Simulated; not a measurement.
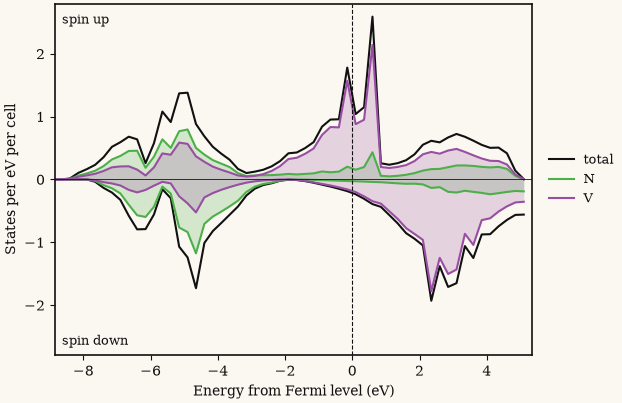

What does this figure show?

Density of states of VN, space group Fm-3m, 2 atoms in the cell. Method: DFT with PBE, PAW plane waves, Ueff = 1.79 eV on V d, spin-polarised, 10×10×10 k mesh, Gaussian smearing of 0.013 eV. Energies are counted from the Fermi level. The partial curves are projected on Löwdin-orthogonalised atomic shells. Spin-down states are drawn negative.

It is a metal. The density of states at the Fermi level is about 1.6 per eV and cell (mean within 0.25 eV), or 0.81 per atom. By projected weight, the states within 0.3 eV of the Fermi level are V (85 %) and N (15 %). At the Fermi level spin up gives about 1.4 and spin down about 0.21 states per eV, a polarisation (up − down)/(up + down) of about 0.7. The two spin channels differ: the cell has a net moment of 1.7 μB, with spin up in the majority.

The structure was built from a prototype or by substitution, so it need not be a known phase.

Timing: the run behind this (2 atoms in its input) took 2.7 min (wall time) on one thread (processor not recorded). The program was a development build.
